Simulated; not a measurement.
# Fe in Ru(0001), 2x2: scattering by a point defect, part 2 of 3

How strong a scatterer is Fe in Ru(0001), 2x2, and does relaxation matter?

unnamed code; plane-wave DFT, PBE, PAW files, collinear spin; ballistic transport by layer matching (Landauer), zero bias; PAW set soft_1 (the session's first sound run).

So far: Set-up; Transmission at ideal sites.

## (2) Transmission at ideal sites (continued)

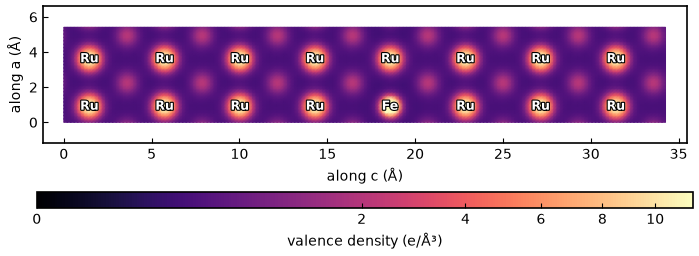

Valence density in the ca plane at fractional y = 0.333, with atoms of Ru and Fe within 0.2 Å of it. It is the smooth field of the valence electrons, not physical close to the nuclei. The colour scale is stretched toward low values.

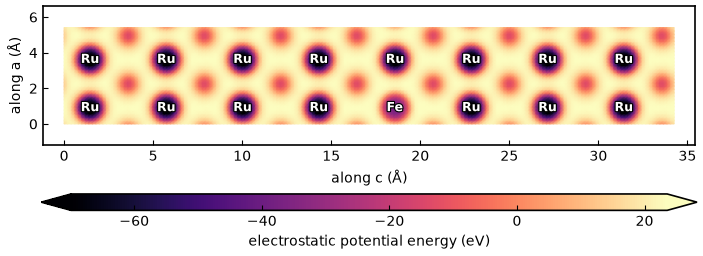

Electrostatic potential energy in the ca plane at fractional y = 0.333, with atoms of Ru and Fe within 0.2 Å of it. With pseudopotentials it is smooth inside the atoms' cores, unlike the true potential.

Nearest the Fermi level spin up passes 4.79 of 5.93 channels of the lower lead and spin down 5.28 of 5.93.

## (3) Resistance at ideal sites

This step: plane-wave DFT, PBE, PAW files, collinear spin; ballistic transport by layer matching (Landauer), zero bias; area resistance of the defect plane and resistivity an atomic per cent; PAW set soft_1.

Numbers from this step:

```
area resistance                                                                                 : 0.09404 fΩ m²
T over the leads' mean channel count                                                            : 0.8447
spin asymmetry γ                                                                                : -0.2975 (R down - R up) / (R down + R up)
resistivity per at.% scaled from this dense plane, with the factor 3/4 for isotropic scattering : 1.318 µΩ cm
```

Averaged over the energies near the Fermi level, 84.5 % of the channels pass, which makes 0.0940 fΩ m².

By hand, with means over the energies near the Fermi level: RA per spin = A (h/e²)(1/T − ½[1/N₁ + 1/N₂]); spin up: 25.36×10⁻²⁰ m² × 25 813 Ω × (1/4.764 − ½[1/5.917 + 1/5.917]) = 0.268 fΩ m²; spin down: 25.36×10⁻²⁰ m² × 25 813 Ω × (1/5.231 − ½[1/5.917 + 1/5.917]) = 0.145 fΩ m². The spins conduct in parallel, so 1/RA = 1/0.268 + 1/0.145 and RA = 0.0940 fΩ m²; γ = (0.145 − 0.268)/(0.145 + 0.268) = -0.30.

## (4) Relaxing the neighbours

The neighbours of the defect are let go while the lead's layers stay on their sites, since a lead must repeat to 0.01 Å.

This step: plane-wave DFT, PBE, PAW files, collinear spin; relaxation with the lead's layers held; PAW set soft_1.

input.yaml reads:

```yaml
crystal:
  lattice:
    - [5.4116, 0.0, 0.0]
    - [-2.7058, 4.6865830751, 0.0]
    - [0.0, 0.0, 34.2552]
  atoms:
    - { symbol: Ru, position: [0.1666666667, 0.3333333333, 0.03125] }
    - { symbol: Ru, position: [0.1666666667, 0.8333333333, 0.03125] }
    - { symbol: Ru, position: [0.6666666667, 0.3333333333, 0.03125] }
    - { symbol: Ru, position: [0.6666666667, 0.8333333333, 0.03125] }
    - { symbol: Ru, position: [0.3333333333, 0.1666666667, 0.09375] }
    - { symbol: Ru, position: [0.3333333333, 0.6666666667, 0.09375] }
    - { symbol: Ru, position: [0.8333333333, 0.1666666667, 0.09375] }
    - { symbol: Ru, position: [0.8333333333, 0.6666666667, 0.09375] }
    - { symbol: Ru, position: [0.1666666667, 0.3333333333, 0.15625] }
    - { symbol: Ru, position: [0.1666666667, 0.8333333333, 0.15625] }
    - { symbol: Ru, position: [0.6666666667, 0.3333333333, 0.15625] }
    - { symbol: Ru, position: [0.6666666667, 0.8333333333, 0.15625] }
    - { symbol: Ru, position: [0.3333333333, 0.1666666667, 0.21875] }
    - { symbol: Ru, position: [0.3333333333, 0.6666666667, 0.21875] }
    - { symbol: Ru, position: [0.8333333333, 0.1666666667, 0.21875] }
    - { symbol: Ru, position: [0.8333333333, 0.6666666667, 0.21875] }
    - { symbol: Ru, position: [0.1666666667, 0.3333333333, 0.28125] }
    - { symbol: Ru, position: [0.1666666667, 0.8333333333, 0.28125] }
    - { symbol: Ru, position: [0.6666666667, 0.3333333333, 0.28125] }
    - { symbol: Ru, position: [0.6666666667, 0.8333333333, 0.28125] }
    - { symbol: Ru, position: [0.3333333333, 0.1666666667, 0.34375] }
    - { symbol: Ru, position: [0.3333333333, 0.6666666667, 0.34375] }
    - { symbol: Ru, position: [0.8333333333, 0.1666666667, 0.34375] }
    - { symbol: Ru, position: [0.8333333333, 0.6666666667, 0.34375] }
    - { symbol: Ru, position: [0.1666666667, 0.3333333333, 0.40625] }
    - { symbol: Ru, position: [0.1666666667, 0.8333333333, 0.40625] }
    - { symbol: Ru, position: [0.6666666667, 0.3333333333, 0.40625] }
    - { symbol: Ru, position: [0.6666666667, 0.8333333333, 0.40625] }
    - { symbol: Ru, position: [0.3333333333, 0.1666666667, 0.46875] }
    - { symbol: Ru, position: [0.3333333333, 0.6666666667, 0.46875] }
    - { symbol: Ru, position: [0.8333333333, 0.1666666667, 0.46875] }
    - { symbol: Ru, position: [0.8333333333, 0.6666666667, 0.46875] }
    - { symbol: Fe, position: [0.1666666667, 0.3333333333, 0.53125], spin: 3.0 }
    - { symbol: Ru, position: [0.1666666667, 0.8333333333, 0.53125] }
    - { symbol: Ru, position: [0.6666666667, 0.3333333333, 0.53125] }
    - { symbol: Ru, position: [0.6666666667, 0.8333333333, 0.53125] }
    - { symbol: Ru, position: [0.3333333333, 0.1666666667, 0.59375] }
    - { symbol: Ru, position: [0.3333333333, 0.6666666667, 0.59375] }
    - { symbol: Ru, position: [0.8333333333, 0.1666666667, 0.59375] }
    - { symbol: Ru, position: [0.8333333333, 0.6666666667, 0.59375] }
    - { symbol: Ru, position: [0.1666666667, 0.3333333333, 0.65625] }
    - { symbol: Ru, position: [0.1666666667, 0.8333333333, 0.65625] }
    - { symbol: Ru, position: [0.6666666667, 0.3333333333, 0.65625] }
    - { symbol: Ru, position: [0.6666666667, 0.8333333333, 0.65625] }
    - { symbol: Ru, position: [0.3333333333, 0.1666666667, 0.71875] }
    - { symbol: Ru, position: [0.3333333333, 0.6666666667, 0.71875] }
    - { symbol: Ru, position: [0.8333333333, 0.1666666667, 0.71875] }
    - { symbol: Ru, position: [0.8333333333, 0.6666666667, 0.71875] }
    - { symbol: Ru, position: [0.1666666667, 0.3333333333, 0.78125] }
    - { symbol: Ru, position: [0.1666666667, 0.8333333333, 0.78125] }
    - { symbol: Ru, position: [0.6666666667, 0.3333333333, 0.78125] }
    - { symbol: Ru, position: [0.6666666667, 0.8333333333, 0.78125] }
    - { symbol: Ru, position: [0.3333333333, 0.1666666667, 0.84375] }
    - { symbol: Ru, position: [0.3333333333, 0.6666666667, 0.84375] }
    - { symbol: Ru, position: [0.8333333333, 0.1666666667, 0.84375] }
    - { symbol: Ru, position: [0.8333333333, 0.6666666667, 0.84375] }
    - { symbol: Ru, position: [0.1666666667, 0.3333333333, 0.90625] }
    - { symbol: Ru, position: [0.1666666667, 0.8333333333, 0.90625] }
    - { symbol: Ru, position: [0.6666666667, 0.3333333333, 0.90625] }
    - { symbol: Ru, position: [0.6666666667, 0.8333333333, 0.90625] }
    - { symbol: Ru, position: [0.3333333333, 0.1666666667, 0.96875] }
    - { symbol: Ru, position: [0.3333333333, 0.6666666667, 0.96875] }
    - { symbol: Ru, position: [0.8333333333, 0.1666666667, 0.96875] }
    - { symbol: Ru, position: [0.8333333333, 0.6666666667, 0.96875] }
magnetization:
  spin_polarized: true
kpoints:
  mp_grid: { grid: [5, 5, 1] }
hamiltonian:
  xc: pbe
  pseudopotentials: { kind: paw, paw: { folder: soft_1 } }
scf:
  occupations: { method: fermi_dirac, width: 0.1 }
relax:
  f_tol: 0.03
  max_steps: 40
  constraints:
    - { sites: [0, 1, 2, 3, 4, 5, 6, 7, 8, 9, 10, 11, 12, 13, 14, 15, 16, 17, 18, 19, 44, 45, 46, 47, 48, 49, 50, 51, 52, 53, 54, 55, 56, 57, 58, 59, 60, 61, 62, 63] }
```

On the command line:

```console
> dft run input.yaml --threads 4 --pin off --max-ram 15360MiB --backend cpu --events-out ev --progress --plain --runs-dir out
```

Numbers of over 12 decimals in the logs are rounded to 6 here.

What it wrote:

```text
Warning: crystal.symmetry: narrowed to the stabiliser of the relax constraints — unitary ops 12 → 6; lowered at sites 20, 21, 22, 23, 44, 45, 46, 47 (the operations that carried what is held of a site onto what its image site leaves free; the constrained walk keeps no symmetry that its constraints do not admit)
[...]
Crystal: 64 atoms, lattice volume = 868.777 Å³
Basis set: ecut = 420 eV, 16909 PW (Γ), exchange–correlation on 80×80×480 points (8 copies of the dense FFT grid, shifted against one another)
Bands: 617, of which v1, the nominal top of the filled ones, is band 512 counted from 1 (511 counted from 0)
Symmetry: 6 space group operations
k-points: 5 of 25 (time reversal used)
[...]
Starting moments: Σ|m| = 3 μB on 1 of 64 sites
[...]
SCF iter   1: F=—  HF=-374879.440101 eV  |F-HF|=—  |Δ(HF+E_count)|=         —  Δρ=6.11e-2 (↑6.11e-2 ↓6.09e-2)  dr2=1.28e2  dr2_m=7.84e-2  M=2.200 μB ∫|m|=3.431 μB  β_m=0.30  ethr=3.10e-3  ⟨swp⟩=5.0  Hψ=19965  notcnv=0  defer=2
[...]
SCF iter  18: F=-374840.777416 eV  HF=-374840.777417 eV  |F-HF|=1.09e-6  |Δ(HF+E_count)|=   9.10e-7  Δρ=5.00e-6 (↑5.00e-6 ↓2.86e-6)  dr2=1.16e-6  dr2_m=2.19e-8  M=1.329 μB ∫|m|=2.845 μB  ethr=6.03e-10  ⟨swp⟩=1.0  Hψ=14839  notcnv=0
SCF 1 converged in 18 iterations: F = -374840.777416 eV  dr2 = 1.16e-6
[...]
relax step   1: F+E_penalty+E_count = -374840.77741611 eV  Δ(F+E_penalty+E_count) = +0.000e0 eV  max|allowed force component| = 2.614e-1 eV/Å  Δτ_max = 0.0000 Å  (18 SCF iters, dr2 threshold 2.25e-5 eV, accepted)
[...]
Starting moments: Σ|m| = 3 μB on 1 of 64 sites; this step starts from the density that it was given
[...]
iter 1 solved again at ethr=1.31e-5 eV; its pass at ethr=3.10e-3 eV (dr2=1.34e-1 eV) is discarded
[...]
SCF iter  15: F=-374840.801784 eV  HF=-374840.801786 eV  |F-HF|=1.92e-6  |Δ(HF+E_count)|=   1.90e-8  Δρ=5.56e-6 (↑3.50e-6 ↓5.56e-6)  dr2=1.96e-6  dr2_m=1.11e-8  M=1.167 μB ∫|m|=2.563 μB  ethr=1.46e-11  ⟨swp⟩=1.0  Hψ=12810  notcnv=0
SCF 2 converged in 15 iterations: F = -374840.801784 eV  dr2 = 1.96e-6
relax step   2: F+E_penalty+E_count = -374840.80178423 eV  Δ(F+E_penalty+E_count) = -2.437e-2 eV  max|allowed force component| = 9.066e-2 eV/Å  Δτ_max = 0.0306 Å  (15 SCF iters, dr2 threshold 4.27e-6 eV, accepted)
SCF iter   1: F=—  HF=-374840.802703 eV  |F-HF|=—  |Δ(HF+E_count)|=         —  Δρ=3.45e-4 (↑3.45e-4 ↓3.30e-4)  dr2=2.34e-2  dr2_m=1.08e-4  M=1.160 μB ∫|m|=2.560 μB  β_m=0.65  ethr=1.14e-5  ⟨swp⟩=4.0  Hψ=13508  notcnv=0  defer=129
[...]
SCF iter  10: F=-374840.804352 eV  HF=-374840.804352 eV  |F-HF|=1.68e-8  |Δ(HF+E_count)|=   2.27e-9  Δρ=4.74e-7 (↑4.74e-7 ↓3.90e-7)  dr2=1.83e-8  dr2_m=2.08e-10  M=1.163 μB ∫|m|=2.564 μB  ethr=8.03e-12  ⟨swp⟩=1.0  Hψ=12380  notcnv=0
SCF 3 converged in 10 iterations: F = -374840.804352 eV  dr2 = 1.83e-8
relax step   3: F+E_penalty+E_count = -374840.80435152 eV  Δ(F+E_penalty+E_count) = -2.567e-3 eV  max|allowed force component| = 2.381e-2 eV/Å  Δτ_max = 0.0105 Å  (10 SCF iters, accepted)
SCF converged after 10 iterations
Magnetization: 1.1632 μB (512.5816 up, 511.4184 down)
Absolute magnetization: 2.5989 μB (∫|ρ↑−ρ↓|, with the PAW one-centre terms)
[...]
Per-site moments (μB) at R_I (Å): [(0.000867599, 1.093251), (-0.00134914, 1.093251), (-0.00134914, 1.093251), (-0.00134914, 1.093251), (-0.000805854, 1.093251), (-0.000805854, 1.093251), (-0.000805854, 1.093251), (0.00411995, 1.093251), (0.00394958, 1.093251), (-0.00219021, 1.093251), (-0.00219021, 1.093251), (-0.00219021, 1.093251), (-0.00232273, 1.093251), (-0.00232273, 1.093251), (-0.00232273, 1.093251), (0.004648 [...]
Free energy (F): -374840.804352 eV
[...]
Internal energy: -374838.704192 eV  (E = F + TS)
E sigma→0 (E₀):  -374839.754272 eV
Entropy (-TS):   -2.100159 eV (-32.815 meV/atom)
Fermi energy:    23.228351 eV
[...]
--- Forces (eV/Å), atoms counted from 1 ---
  atom   1  Ru    -0.00000000     0.00000000    -0.00002618
  atom   2  Ru    -0.00024079    -0.00013902    -0.00110552
  atom   3  Ru    -0.00000000     0.00027804    -0.00110552
  atom   4  Ru     0.00024079    -0.00013902    -0.00110552
  atom   5  Ru     0.00239961    -0.00138542    -0.00231372
  atom   6  Ru     0.00000000     0.00277083    -0.00231372
  atom   7  Ru    -0.00239961    -0.00138542    -0.00231372
  atom   8  Ru     0.00000000    -0.00000000     0.00248301
  atom   9  Ru    -0.00000000     0.00000000     0.01766153
  atom  10  Ru    -0.00180296    -0.00104094    -0.00110995
  atom  11  Ru     0.00000000     0.00208187    -0.00110995
  atom  12  Ru     0.00180296    -0.00104094    -0.00110995
  atom  13  Ru     0.00304580    -0.00175849     0.00264628
  atom  14  Ru     0.00000000     0.00351699     0.00264628
  atom  15  Ru    -0.00304580    -0.00175849     0.00264628
  atom  16  Ru     0.00000000    -0.00000000     0.02331041
  atom  17  Ru     0.00000000     0.00000000     0.08993827
  atom  18  Ru    -0.00617066    -0.00356263     0.05637811
  atom  19  Ru     0.00000000     0.00712526     0.05637811
  atom  20  Ru     0.00617066    -0.00356263     0.05637811
  atom  21  Ru    -0.00311988     0.00180126     0.00553028
  atom  22  Ru    -0.00000000    -0.00360253     0.00553028
  atom  23  Ru     0.00311988     0.00180126     0.00553028
  atom  24  Ru     0.00000000    -0.00000000    -0.00336417
  atom  25  Ru     0.00000000     0.00000000    -0.01642732
  atom  26  Ru     0.00589901     0.00340579     0.00596329
  atom  27  Ru     0.00000000    -0.00681159     0.00596329
  atom  28  Ru    -0.00589901     0.00340579     0.00596329
  atom  29  Ru     0.00049556    -0.00028611     0.00471544
  atom  30  Ru     0.00000000     0.00057223     0.00471544
  atom  31  Ru    -0.00049556    -0.00028611     0.00471544
  atom  32  Ru     0.00000000    -0.00000000    -0.00876421
  atom  33  Fe     0.00000000     0.00000000     0.00204601
  atom  34  Ru     0.00666788     0.00384970    -0.00110056
  atom  35  Ru     0.00000000    -0.00769940    -0.00110056
  atom  36  Ru    -0.00666788     0.00384970    -0.00110056
  atom  37  Ru     0.00047692    -0.00027535    -0.00353836
  atom  38  Ru     0.00000000     0.00055070    -0.00353836
  atom  39  Ru    -0.00047692    -0.00027535    -0.00353836
  atom  40  Ru     0.00000000    -0.00000000     0.01340419
[...]
atom  53  Ru     0.00301547    -0.00174098     0.00624769
  atom  54  Ru     0.00000000     0.00348196     0.00624769
  atom  55  Ru    -0.00301547    -0.00174098     0.00624769
  atom  56  Ru     0.00000000    -0.00000000    -0.00684782
  atom  57  Ru     0.00000000     0.00000000    -0.01005653
  atom  58  Ru    -0.00186315    -0.00107569     0.00240472
  atom  59  Ru     0.00000000     0.00215138     0.00240472
  atom  60  Ru     0.00186315    -0.00107569     0.00240472
  atom  61  Ru     0.00225144    -0.00129987     0.00081481
  atom  62  Ru     0.00000000     0.00259974     0.00081481
  atom  63  Ru    -0.00225144    -0.00129987     0.00081481
  atom  64  Ru     0.00000000    -0.00000000     0.00055141
  max |Σ_I F_I| component: 3.31e-5 eV/Å
--- Relaxed structure (3 steps of the walk, 3 accepted, 0 SCFs on fresh bases) ---
  F+E_penalty+E_count = -374840.80435152 eV   max|allowed force component| = 2.381e-2 eV/Å
  atoms:
    - { symbol: Ru, position: [0.166667, 0.333333, 0.03125] }
    - { symbol: Ru, position: [0.166667, 0.833333, 0.03125] }
    - { symbol: Ru, position: [0.666667, 0.333333, 0.03125] }
    - { symbol: Ru, position: [0.666667, 0.833333, 0.03125] }
    - { symbol: Ru, position: [0.333333, 0.166667, 0.093750] }
    - { symbol: Ru, position: [0.333333, 0.666667, 0.093750] }
    - { symbol: Ru, position: [0.833333, 0.166667, 0.093750] }
    - { symbol: Ru, position: [0.833333, 0.666667, 0.093750] }
    - { symbol: Ru, position: [0.166667, 0.333333, 0.15625] }
    - { symbol: Ru, position: [0.166667, 0.833333, 0.15625] }
    - { symbol: Ru, position: [0.666667, 0.333333, 0.15625] }
    - { symbol: Ru, position: [0.666667, 0.833333, 0.15625] }
    - { symbol: Ru, position: [0.333333, 0.166667, 0.218750] }
    - { symbol: Ru, position: [0.333333, 0.666667, 0.218750] }
    - { symbol: Ru, position: [0.833333, 0.166667, 0.218750] }
    - { symbol: Ru, position: [0.833333, 0.666667, 0.218750] }
    - { symbol: Ru, position: [0.166667, 0.333333, 0.28125] }
    - { symbol: Ru, position: [0.166667, 0.833333, 0.28125] }
    - { symbol: Ru, position: [0.666667, 0.333333, 0.28125] }
    - { symbol: Ru, position: [0.666667, 0.833333, 0.28125] }
    - { symbol: Ru, position: [0.333276, 0.166724, 0.343903] }
    - { symbol: Ru, position: [0.333276, 0.666553, 0.343903] }
    - { symbol: Ru, position: [0.833447, 0.166724, 0.343903] }
    - { symbol: Ru, position: [0.833333, 0.666667, 0.344146] }
    - { symbol: Ru, position: [0.166667, 0.333333, 0.406638] }
    - { symbol: Ru, position: [0.167394, 0.833697, 0.406643] }
    - { symbol: Ru, position: [0.666303, 0.332606, 0.406643] }
    - { symbol: Ru, position: [0.666303, 0.833697, 0.406643] }
    - { symbol: Ru, position: [0.331405, 0.168595, 0.469399] }
    - { symbol: Ru, position: [0.331405, 0.662810, 0.469399] }
    - { symbol: Ru, position: [0.837190, 0.168595, 0.469399] }
    - { symbol: Ru, position: [0.833333, 0.666667, 0.469004] }
    - { symbol: Fe, position: [0.166667, 0.333333, 0.531334] }
    - { symbol: Ru, position: [0.165561, 0.832781, 0.531328] }
    - { symbol: Ru, position: [0.667219, 0.334439, 0.531328] }
    - { symbol: Ru, position: [0.667219, 0.832781, 0.531328] }
    - { symbol: Ru, position: [0.331418, 0.168582, 0.593250] }
    - { symbol: Ru, position: [0.331418, 0.662837, 0.593250] }
    - { symbol: Ru, position: [0.837163, 0.168582, 0.593250] }
    - { symbol: Ru, position: [0.833333, 0.666667, 0.593646] }
    - { symbol: Ru, position: [0.166667, 0.333333, 0.655996] }
[...]
- { symbol: Ru, position: [0.333333, 0.166667, 0.84375] }
    - { symbol: Ru, position: [0.333333, 0.666667, 0.84375] }
    - { symbol: Ru, position: [0.833333, 0.166667, 0.84375] }
    - { symbol: Ru, position: [0.833333, 0.666667, 0.84375] }
    - { symbol: Ru, position: [0.166667, 0.333333, 0.906250] }
    - { symbol: Ru, position: [0.166667, 0.833333, 0.906250] }
    - { symbol: Ru, position: [0.666667, 0.333333, 0.906250] }
    - { symbol: Ru, position: [0.666667, 0.833333, 0.906250] }
    - { symbol: Ru, position: [0.333333, 0.166667, 0.96875] }
    - { symbol: Ru, position: [0.333333, 0.666667, 0.96875] }
    - { symbol: Ru, position: [0.833333, 0.166667, 0.96875] }
    - { symbol: Ru, position: [0.833333, 0.666667, 0.96875] }
```

Wall time 31 min (4 threads of Arm Neoverse V1, shared host); peak memory 9.5 GiB.

The steps of the relaxation:

| step | energy less that of the first step (eV) | largest force component (eV/Å) |
| --- | --- | --- |
| 1 | 0.0000 | 0.2614 |
| 2 | -0.0244 | 0.0907 |
| 3 | -0.0269 | 0.0238 |

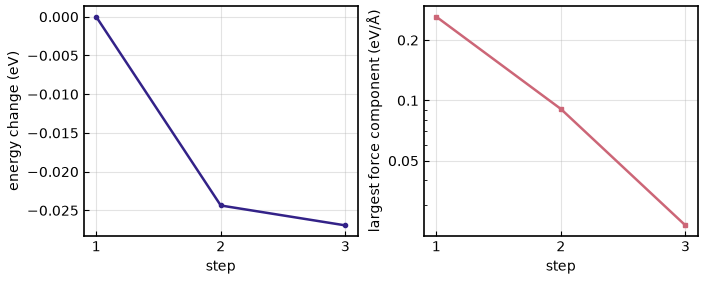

Energy and largest force along the relaxation.

The atoms that moved most (Å):

| atom | dx | dy | dz | length |
| --- | --- | --- | --- | --- |
| Ru31 | 0.016 | 0.009 | 0.022 | 0.029 |
| Ru29 | -0.016 | 0.009 | 0.022 | 0.029 |
| Ru30 | 0.000 | -0.018 | 0.022 | 0.029 |
| Ru39 | 0.016 | 0.009 | -0.017 | 0.025 |
| Ru37 | -0.016 | 0.009 | -0.017 | 0.025 |
| Ru38 | 0.000 | -0.018 | -0.017 | 0.025 |
| Ru27 | 0.000 | -0.003 | 0.013 | 0.014 |
| Ru26 | 0.003 | 0.002 | 0.013 | 0.014 |

This step gave:

```
free energy             : -374840.8044 eV
energy at zero smearing : -374839.7543 eV
magnetization           : 1.163 μB
absolute magnetization  : 2.599 μB
```

The largest force component on a free atom ends at 0.024 eV/Å, under the tolerance of 0.03, after 3 steps.

(Part 2 of 3 ends here.)

[Logs are printed without paths, hosts, clocks, repeated set-up lines and the standing remarks that a program may print on its own settings, such as how far it seeks lower states.]

[Hosts, paths, dates, database ids (printed as entryN), source tags and the programs' standing remarks are cut or masked in the printed files.]
